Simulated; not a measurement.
A series of calculations on S$_{32}$Ca$_{31}$Al

## 1. Relaxation

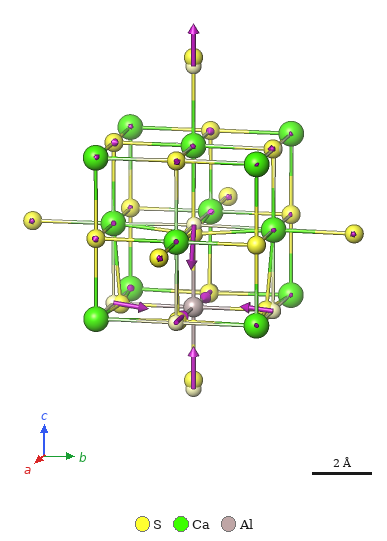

This is a relaxation of a defect cell of composition S₃₂Ca₃₁Al (cell charge +1). The starting structure is drawn faded, the final one solid; purple arrows show the displacements, 5 times their true length.

Style: ball-and-stick. Shown: the atoms within 5.8 Å of the atom that moves most (axes of the cell of the calculation (origin shifted)), slightly off an axis.

Theory: DFT, PBEsol, PAW, plane waves. (plane-wave cutoff 420 eV; k-point mesh 1 × 1 × 1; mesh shifted by (0.25, 0.25, 0.25); no spin polarisation; atoms relaxed in a fixed cell; force threshold 0.03 eV/Å; at most 80 steps)

What happened in the run?

Answer. Over 4 geometry steps the energy falls by 1.396 eV per cell of the calculation. Largest force component: 1.4 eV/Å at the start, 0.0018 eV/Å at the end. An S atom moves most: 0.32 Å along −c. By element the largest moves are S 0.32 Å, Ca 0.06 Å, Al 0.01 Å. The lattice vectors keep their values. Some distances before and after: Ca–S 2.745 → 3.080 Å, Al–S 2.869 → 2.553 Å, Al–S 2.842 → 2.554 Å, Ca–S 2.796 → 3.081 Å. Among the angles between lasting bonds that change: S–Ca–S 91.0° → 79.6°, Ca–S–Ca 178.0° → 169.6°, S–Ca–S 88.2° → 94.8°. Cost: 62 s on 8 threads of Arm Neoverse-V2, peak memory 2.5 GiB.

Limits of the set-up: the cell is charged, on a uniform background, and energies carry no finite-size correction.

## 2. Relaxation

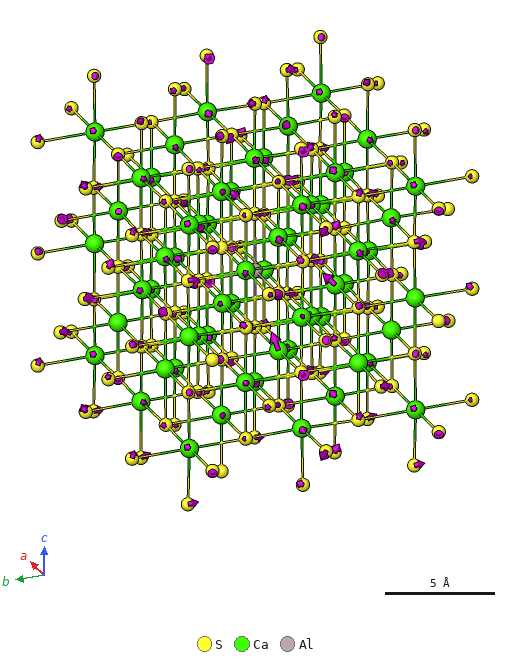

This is a relaxation of a defect cell of composition S32Ca31Al (cell charge −1). The starting structure is drawn; purple arrows show the displacements, 10 times their true length.

The picture is a ball-and-stick view of the cell of the calculation, seen from a free direction.

Theory: DFT, PBEsol, PAW, plane waves. Settings: plane-wave cutoff 420 eV; k-point mesh 1 × 1 × 1; mesh shifted by (0.25, 0.25, 0.25); no spin polarisation; atoms relaxed in a fixed cell; force threshold 0.03 eV/Å; at most 80 steps.

Q: Describe the change and its energy.

A: The energy falls by 0.300 eV per cell of the calculation in 2 accepted moves (3 points after the start). Largest force component: 0.46 eV/Å at the start, 0.018 eV/Å at the end. The line search rejected the trial step at point 1 of the run, counted from 0. The largest move is that of a Ca atom, 0.097 Å roughly along [2 1 3]. By element the largest moves are Ca 0.097 Å, S 0.082 Å, Al 0.016 Å. The cell doesn't change. Among the contacts that change: Ca–S 2.864 → 2.770 Å, Ca–S 2.897 → 2.812 Å, Ca–S 2.751 → 2.834 Å, Ca–S 2.740 → 2.821 Å. Bond angles that change, for instance: Ca–S–Ca 86.9° → 91.2°, S–Ca–S 89.3° → 93.1°, S–Ca–S 90.0° → 93.5°.

Limits of the set-up: the cell is charged, on a uniform background, and energies carry no finite-size correction.

## 3. Defect

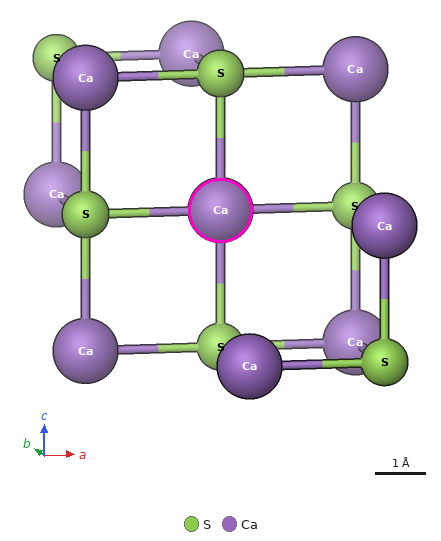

Perfect CaS. A ball-and-stick model of the atoms within 5.4 Å of one point, in a slice 5.0 Å thick across the line of sight, seen slightly off an axis.

Method: DFT, PBEsol, PAW, plane waves. Set-up: plane-wave cutoff 420 eV; k-point mesh 1 × 1 × 1; mesh shifted by (0.25, 0.25, 0.25); no spin polarisation. Fermi-Dirac smearing of 0.01 eV. A uniform background neutralises the charged cell. The axes drawn are those of the host's conventional cell.

A calcium atom is replaced by aluminium at the ringed place, in charge state +1. The supercell has 64 sites, and the atoms are relaxed at the host's cell.

Q: How do the neighbours respond?

A: In the host the Ca atom has 6 S at 2.82 Å; the Al atom ends with 6 S at 2.55 Å. Of the host's atoms, a sulfur atom moves furthest from its site, by 0.26 Å.

The relaxed defect, seen from the same direction:

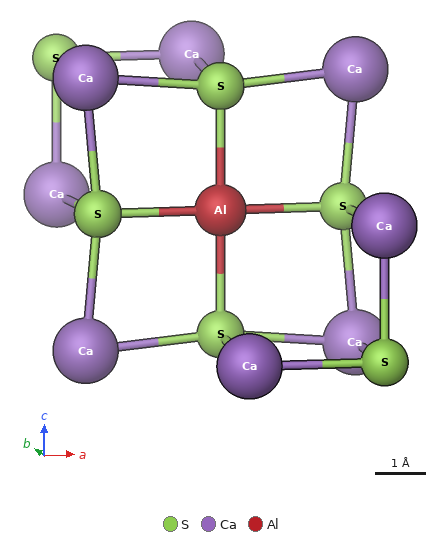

Limits of the set-up: the cell is charged, on a uniform background, and energies carry no finite-size correction.
